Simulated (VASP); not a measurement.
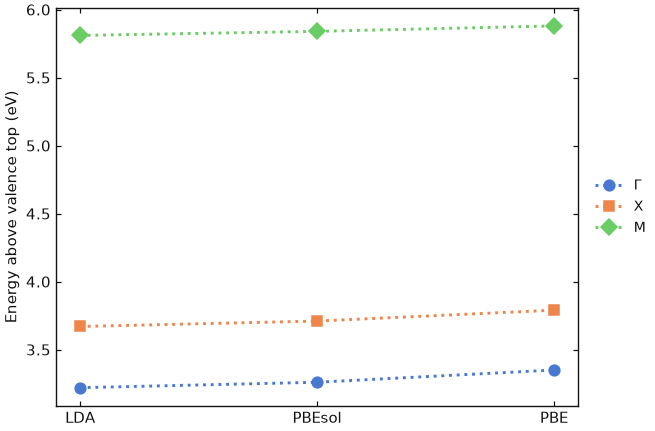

Lowest conduction level at each named k point, counted from the valence-band top at R, by several methods on one cell of cubic perovskite-type SrZrO₃, space group Pm-3m (No. 221), 5 atoms in the cell, relaxed with r2SCAN; cubic a = 4.148 Å. All runs are without spin-orbit coupling and carry no moments.

| method | program | Γ (eV) | X (eV) | M (eV) |
| --- | --- | --- | --- | --- |
| LDA | VASP | 3.22 | 3.67 | 5.81 |
| PBEsol | VASP | 3.26 | 3.71 | 5.84 |
| PBE | VASP | 3.35 | 3.79 | 5.88 |

Estimate the r2SCAN values. It was run as: r2SCAN, VASP PAW recommended PBE set, 6×6×6 k mesh, 520 eV cutoff, Gaussian smearing of 0.01 eV (VASP).

Answer. A meta-GGA of this kind opens the gap over the LDA and GGA values shown, the highest of which is 3.35 eV (PBE) at Γ. r2SCAN gives 3.88 eV at Γ, 4.31 eV at X and 6.42 eV at M, which is +0.53 eV from PBE at Γ.

Does r2SCAN shift these levels rigidly from PBE?

Answer. The shifts are +0.53 eV at Γ, +0.52 eV at X and +0.54 eV at M, and at points that aren't plotted +0.65 eV (R): over the named points that both runs hold, a spread of 0.13 eV on a mean of 0.56 eV, so one shift describes them only roughly.

How do the methods rank at Γ?

Answer. From low to high: LDA 3.22, PBEsol 3.26, PBE 3.35, r2SCAN 3.88 eV. Too close to rank are LDA against PBEsol (different potentials).

Settings. LDA: VASP PAW recommended LDA set, 6×6×6 k mesh, 520 eV cutoff, Gaussian smearing of 0.01 eV (VASP). PBEsol: VASP PAW recommended PBE set, 6×6×6 k mesh, 520 eV cutoff, Gaussian smearing of 0.01 eV (VASP 6.6.1). PBE: VASP PAW recommended PBE set, 6×6×6 k mesh, 520 eV cutoff, Fermi-Dirac smearing of 0.02 eV (VASP).

LDA, GGA and most meta-GGA functionals understate gaps. SrZrO3 is cubic only at high temperature; at room temperature it is distorted. PBEsol and r2SCAN: the PAW data sets were made with another functional.

Wall time of the runs with 5 atoms in the input: LDA single point, 38 s; PBEsol single point, 41 s; PBE single point, 50 s; r2SCAN single point, 1.9 min. They ran on one MPI rank of Intel Xeon Platinum 8488C. Launch command: `mpirun -np 1 vasp_std`. Each time covers all that its run computed. The hosts were shared with other jobs.
